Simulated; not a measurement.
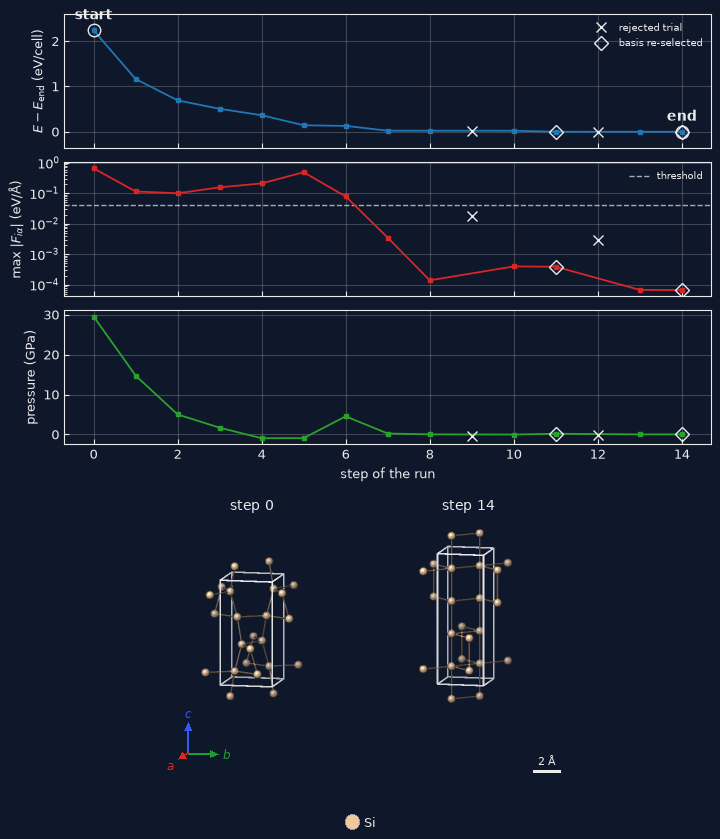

First and last geometry of a relaxation of a crystal of Si (a generated structure, set up in I4_122) (coarse preliminary run), with the history of the run. The picture is a ball-and-stick view of the conventional cell (2 times the calculation's cell), seen slightly off an axis. Lengths and directions refer to the drawn axes.

The calculation used DFT PBE, scalar-relativistic, plane waves, PAW. (plane-wave cutoff 420 eV; k-point mesh 6 × 6 × 6; occupations gaussian; smearing width 0.1 eV; no spin polarisation; cell and atoms relaxed; force threshold 0.04 eV/Å; at most 70 steps)

Read the history and describe the run.

It converged. Over 10 accepted moves (14 points after the start) the energy falls by 2.240 eV per cell of the calculation. The largest force component goes from 0.66 to under 0.0001 eV/Å. The pressure goes from 29.56 to 0.02 GPa. The line search rejected the trial steps at points 9, 12 of the run, counted from 0. The SCF was repeated twice at an unchanged geometry on a basis and grid sized afresh for the cell, which shifted the energy by 22.4 meV per cell of the calculation at most. The largest moves relative to the cell, 0.40 Å, are those of Si atoms. Cell: a = b 4.056 → 3.594 Å (−11.4 %), c 8.090 → 10.067 Å (+24.4 %). Volume −2.3 %. Near-neighbour distances that change, for instance: Si–Si 3.565 → 2.541 Å, Si–Si 3.010 → 3.576 Å, Si–Si 2.121 → 2.517 Å, Si–Si 2.319 → 2.541 Å. New near contacts form: Si–Si (3.56 → 2.54 Å). Bond angles that change, for instance: Si–Si–Si 122.0° → 90.0°, Si–Si–Si 155.4° → 180.0°, Si–Si–Si 106.8° → 90.0°. The space group (tolerance 0.01 Å) goes from I4_122 (No. 98) to P4/mmm (No. 123).

The PBE cell relaxation behind this (4 atoms in its input) took 46 s of wall time on one thread of Arm Neoverse V2, with a peak memory of 0.35 GiB. The command was `dft run input.yaml --threads 1 --pin off --max-ram 2560MiB --backend cpu --events-out ev --progress --plain --runs-dir out`. The host was shared with other jobs. The program was a development build.
